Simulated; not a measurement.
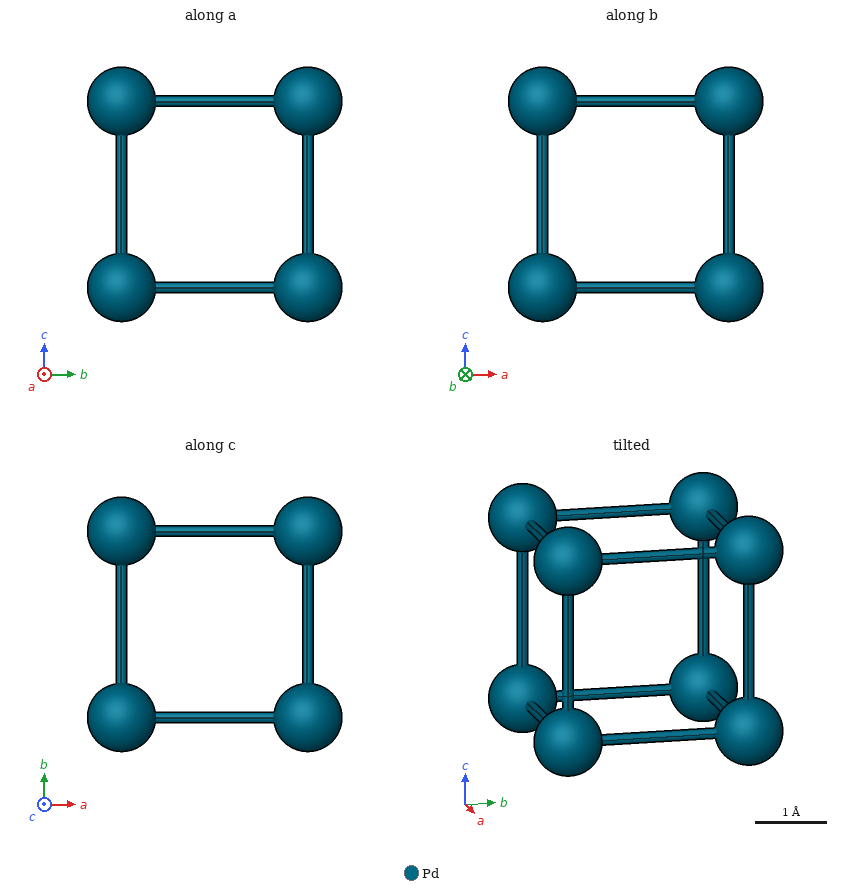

The structure above is drawn in ball-and-stick style and viewed along the a axis, along the b axis, along the c axis and slightly off an axis. Thin lines show the conventional unit cell, with boundary atoms drawn in all their periodic places.

Lattice parameters: a = 2.647 Å, b = 2.647 Å, c = 2.647 Å, α = 90.00°, β = 90.00°, γ = 90.00°.

Q: Transcribe the picture into a table of Wyckoff sites.

A: Space group Pm-3m (No. 221).
| atom | site | x | y | z |
| --- | --- | --- | --- | --- |
| Pd | 1a | 0.0000 | 0.0000 | 0.0000 |

Its origin is a structure type filled with this element by a generator (whether the element takes this form wasn't checked). The cell was then strained or its atoms displaced on purpose. It was the input of a calculation with the program.

At this level of theory the cell isn't at rest (stretched, at -4 GPa), so its distances can differ from those at equilibrium, the more so the softer the solid.

Run time: the run behind this took 6.3 s of wall time on one thread (processor not recorded). The program was a development build.
